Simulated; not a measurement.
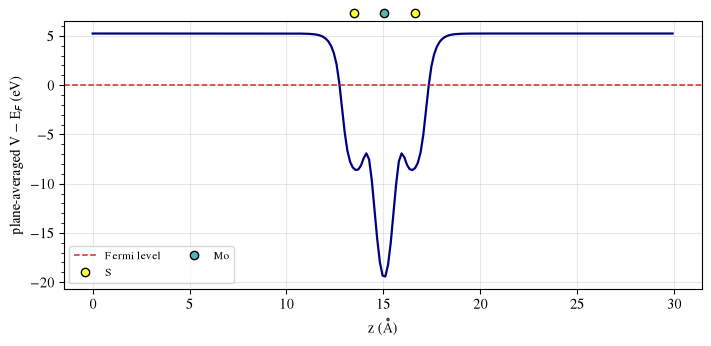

The picture shows: MoS2. Plane average of the electrostatic potential energy of an electron across the slab. Circles mark the heights of the atoms.

Computed without spin polarisation.

The calculation used DFT HSE06, scalar-relativistic, plane waves, PAW.

**How far above the Fermi level of the calculation is the vacuum level?**

5.2 eV. The slab has a gap, so where the Fermi level lies in it, or at its edge, is a convention, and this isn't a work function in the metallic sense.

**How thick is the slab, and how wide the vacuum?**

The outermost nuclei are 3.1 Å apart, in 3 atomic planes; the rest of the cell's height, 26.9 Å, is vacuum.

Run time: the HSE06 single point behind this (3 atoms in its input) took 85 s of wall time on 4 threads of AMD EPYC 7R43 (Zen 3), with a peak memory of 3 GiB. The host was shared with other jobs. The program was a development build.
